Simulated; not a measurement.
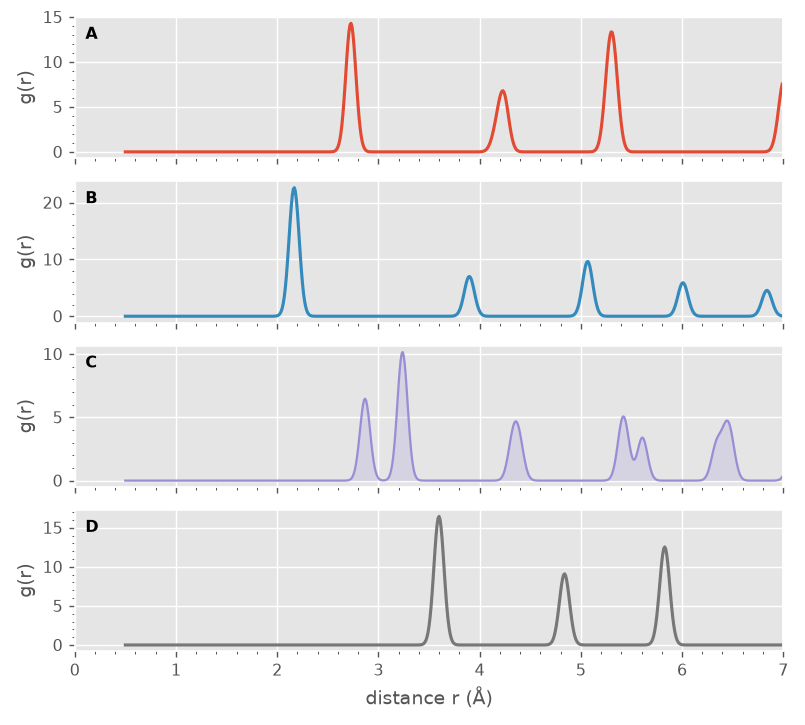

Element-resolved g(r), computed from the atomic positions of KScO2, each distance broadened by a Gaussian of σ = 0.05 Å. Structure used: the end point of a relaxation with DFT, PBE, plane waves, PAW; the starting structure was generated, so it need not be a known form of this composition.

```xyz
12
Lattice="3.2417 0.0000 0.0000 -1.6209 2.8074 0.0000 0.0000 0.0000 18.4464" Properties=species:S:1:pos:R:3 pbc="T T T"
K     0.0000    0.0000    0.0000
Sc    1.6209    0.9358   15.3720
O     0.0000    1.8716   16.4628
O     0.0000    0.0000   14.2811
K     1.6209    0.9358    6.1488
Sc    0.0000    1.8716    3.0744
O     0.0000    0.0000    4.1653
O     1.6209    0.9358    1.9835
K     0.0000    1.8716   12.2976
Sc    0.0000    0.0000    9.2232
O     1.6209    0.9358   10.3140
O     0.0000    1.8716    8.1323
```

**Which pair of elements belongs to which panel?**

panel A is K–O (first distance 2.73 Å); panel B is Sc–O (first distance 2.17 Å); panel C is O–O (first distance 2.87 Å); panel D is K–Sc (first distance 3.60 Å).

**Give the first two coordination shells of each pair (distances closer than 0.12 Å counted as one shell; neighbours averaged over all atoms of the first element).**

```tsv
pair	first shell (Å)	neighbours in it	second shell (Å)	neighbours in the second
K–O	2.73	6 O per K	4.17–4.24	8
Sc–O	2.17	6 O per Sc	3.90	6
O–O	2.87	3 O per O	3.24	6
K–Sc	3.60	6 Sc per K	4.84	6
```

The PBE relaxation behind this (4 atoms in its input) needed 18 s of wall time on 2 threads (processor not recorded). The program was a development build.
